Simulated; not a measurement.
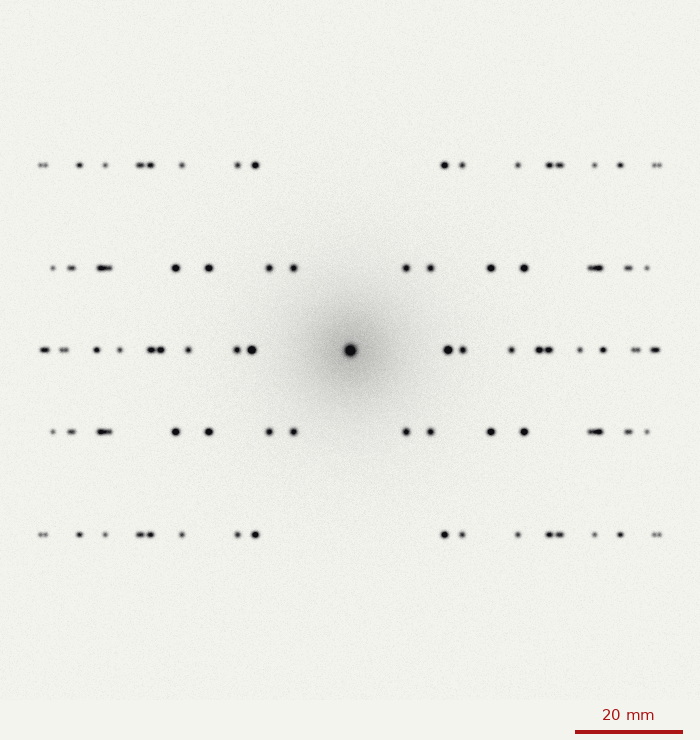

Simulated X-ray rotation photograph: Mo Kα radiation (λ = 0.7107 Å), cylindrical film of radius 57.3 mm unrolled, rotation axis vertical and normal to the beam, kinematic intensities without Lorentz or polarisation factors, the film spanning ±63° about the beam; spots down to d = 0.68 Å.

What lattice repeat along the rotation axis do the layer lines give?

Answer. The first layer line lies 15.4 mm from the equator, so tan ν = 0.269, sin ν = 0.259 and the period is λ/sin ν = 2.74 Å. Further lines follow at 34.8 mm.

The crystal is Zn, space group R-3m (No. 166), a = 2.740 Å, c = 6.599 Å (hexagonal axes). Structure: the geometry relaxed with DFT r2SCAN, scalar-relativistic, plane waves, PAW; the starting structure was generated, so it need not be a known form of this composition.

About which axis was it rotated?

Answer. About [100] (or an equivalent direction), whose length in the conventional cell is 2.740 Å. The period alone comes close to that of [211] as well.

Run time: the r2SCAN cell relaxation behind this needed 3.9 min (wall time) on one thread (processor not recorded). The program was a development build.
